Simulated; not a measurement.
# K₃ClO: what the fields show

Input file:

```
crystal:
  lattice:
    - [6.7804797672, 0.0, 0.0]
    - [-3.3902398836, 5.8720677282, 0.0]
    - [0.0, 0.0, 6.6086567719]
  atoms:
    - { symbol: K, position: [0.3186684119, 0.1593342059, 0.75] }
    - { symbol: K, position: [0.6813315881, 0.8406657941, 0.25] }
    - { symbol: K, position: [0.8406657941, 0.1593342059, 0.75] }
    - { symbol: K, position: [0.1593342059, 0.8406657941, 0.25] }
    - { symbol: K, position: [0.8406657941, 0.6813315881, 0.75] }
    - { symbol: K, position: [0.1593342059, 0.3186684119, 0.25] }
    - { symbol: Cl, position: [0.6666666667, 0.3333333333, 0.25] }
    - { symbol: Cl, position: [0.3333333333, 0.6666666667, 0.75] }
    - { symbol: O, position: [0.0, 0.0, 0.5] }
    - { symbol: O, position: [0.0, 0.0, 0.0] }
kpoints:
  mp_grid: { grid: [6, 6, 4] }
  band_path:
    path:
      - [0.0, 0.0, 0.0]
      - [0.5, 0.0, 0.0]
      - [0.3333333333, 0.3333333333, 0.0]
      - [0.0, 0.0, 0.5]
      - [0.5, 0.0, 0.5]
      - [0.3333333333, 0.3333333333, 0.5]
    npoints: 1
hamiltonian:
  xc: r2scan
  dispersion: rvv10
scf:
  occupations: { method: fermi_dirac, width: 0.03 }
  n_extra_bands: 6
output:
  forces: true
  stress: true
  eigenvalues: true
  write_density: true
  write_potential: true
  elf: true
  volumetric_format: npy
```

Command:

```sh
dft run input.yaml --threads 4 --pin off --max-ram 4608MiB --backend cpu --events-out ev --progress --plain --runs-dir out
```

Below, planes, directions and counts refer to the conventional cell (a = 6.78 Å, b = 6.78 Å, c = 6.61 Å, α = 90.00°, β = 90.00°, γ = 120.00°).

Space group P6₃/mmc; a cell that goes back to a database of computed crystals (as listed there, or changed since), not necessarily the ambient phase; started from the Cs3BrO-194 prototype, which need not be the ambient phase.

All numbers below come from DFT, r2SCAN+rVV10, plane waves, PAW.

Core electrons are frozen (PAW), and the valence fields are smoothed inside the atomic spheres.

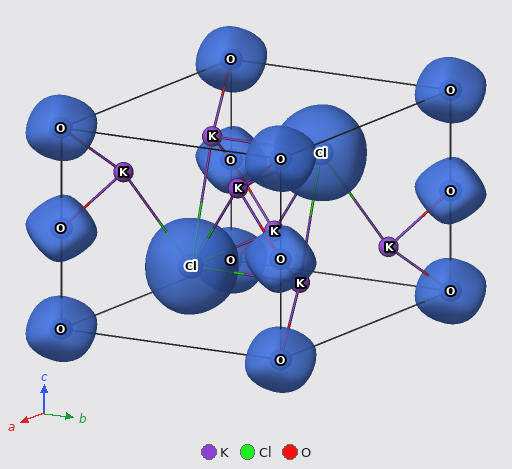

Figure 1. Isosurface of the ELF at 0.65 (blue), seen at an oblique angle. Core shells and regions of very low density are left out. Sticks mark near contacts.

Q: Identify the bonds, lone pairs and shells in this picture.

A: The ELF exceeds this value in two regions wrapped around Cl (the valence shell of each) and two regions wrapped around O (the valence shell of each), counted in one cell of 10 atoms. Any copies at cell faces, edges or corners count once. Along the contacts the grid gives the following. K–O (2.50 Å): the ELF is about 0.05 at the midpoint: a closed-shell, largely ionic contact. K–Cl (3.39 Å): the ELF is about 0.05 at the midpoint: a largely ionic contact.

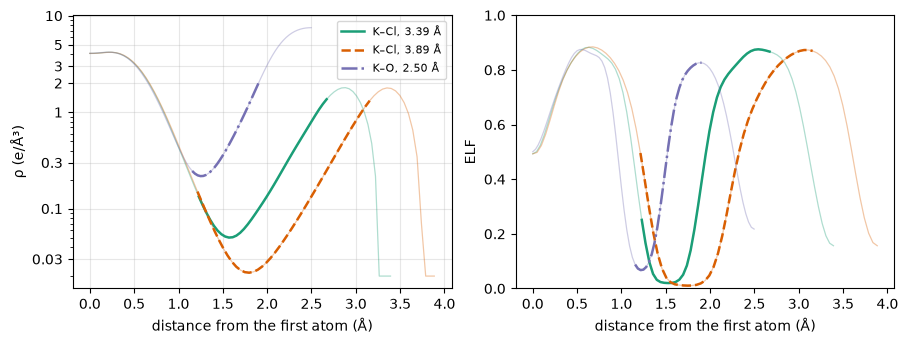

Figure 2. Valence pseudo-density and ELF along straight lines between neighbouring atoms. Thin, pale parts lie inside the atomic spheres.

Q: Compare the contacts.

A: K–Cl (3.39 Å): ρ is about 0.06 e/Å³ halfway; the ELF is about 0.05 at the midpoint: a closed-shell, largely ionic contact.
K–Cl (3.89 Å): ρ is about 0.03 e/Å³ halfway; the ELF is about 0 at the midpoint (a closed-shell, largely ionic contact).
K–O (2.50 Å): ρ is about 0.22 e/Å³ halfway; the ELF is about 0.05 at the midpoint; an ionic contact with no shared pair.

Q: Metal or insulator at this level of theory?

A: It is gapped, with a Kohn–Sham gap of 1.4 eV at the computed k-points, an upper bound to the gap of this method.

Cost: the r2SCAN+rVV10 single point behind this (10 atoms in its input) took 22 s of wall time on 4 threads of Intel Xeon Platinum 8259CL (Skylake/Cascade Lake), with a peak memory of 1.7 GiB. The host was shared, so the time is rough. The program was a development build.
